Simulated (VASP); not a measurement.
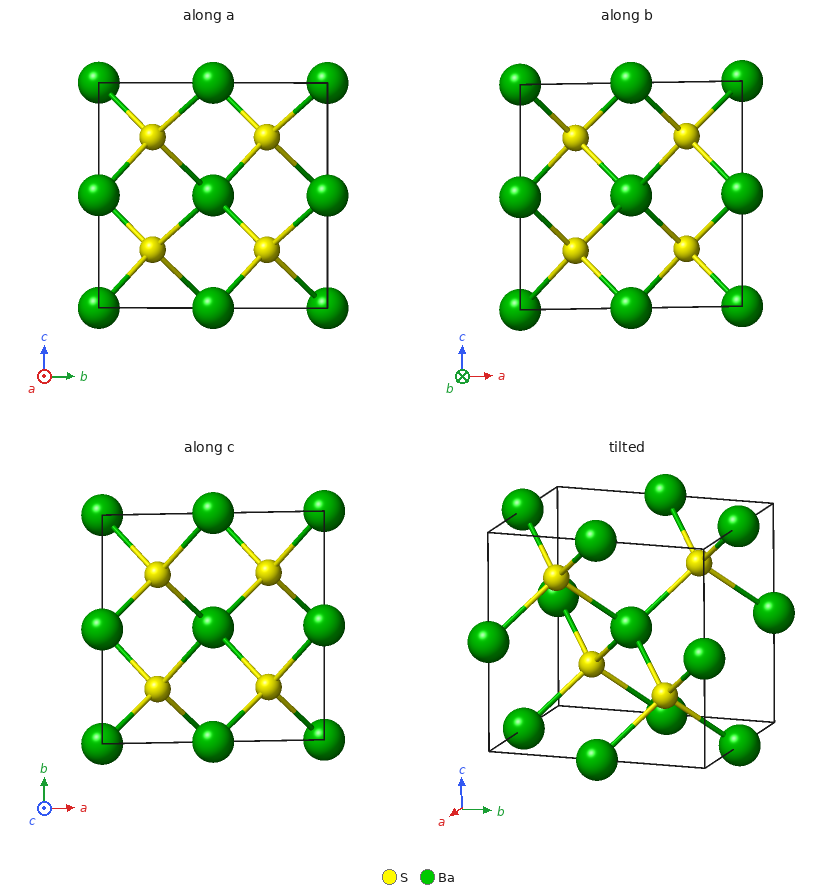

View along the a axis, along the b axis, along the c axis and slightly off an axis, drawn as a ball-and-stick model. One drawn cell (a repeat of the simulation cell) is framed, with atoms on its boundary repeated.

Lattice parameters: a = 7.017 Å, b = 7.228 Å, c = 7.117 Å, α = 90.06°, β = 89.06°, γ = 88.94°. Put a along x and b in the xy plane.

### Transcribe the picture into a POSCAR file, with free fractional coordinates to two decimals.

```
S Ba
1.0
     7.017    0.000    0.000
     0.134    7.227    0.000
     0.116   -0.009    7.116
S Ba
4 4
Direct
  0.25 0.74 0.76
  0.75 0.74 0.26
  0.75 0.24 0.76
  0.25 0.24 0.26
  0.50 0.50 0.50
  0.00 0.50 0.00
  0.00 0.00 0.50
  0.50 0.00 0.00
```

The cell started as a structure type filled with these elements by a generator (whether the compound takes this form wasn't checked). Earlier steps of the study may have refined or changed the cell and positions. It went into a calculation with VASP.

Run time: the LDA single point behind this (2 atoms in its input) took 63 s on one MPI rank of Intel Xeon 6975P-C. The command was `mpirun -np 1 vasp_std`. The host was shared with other jobs, which can slow a run.
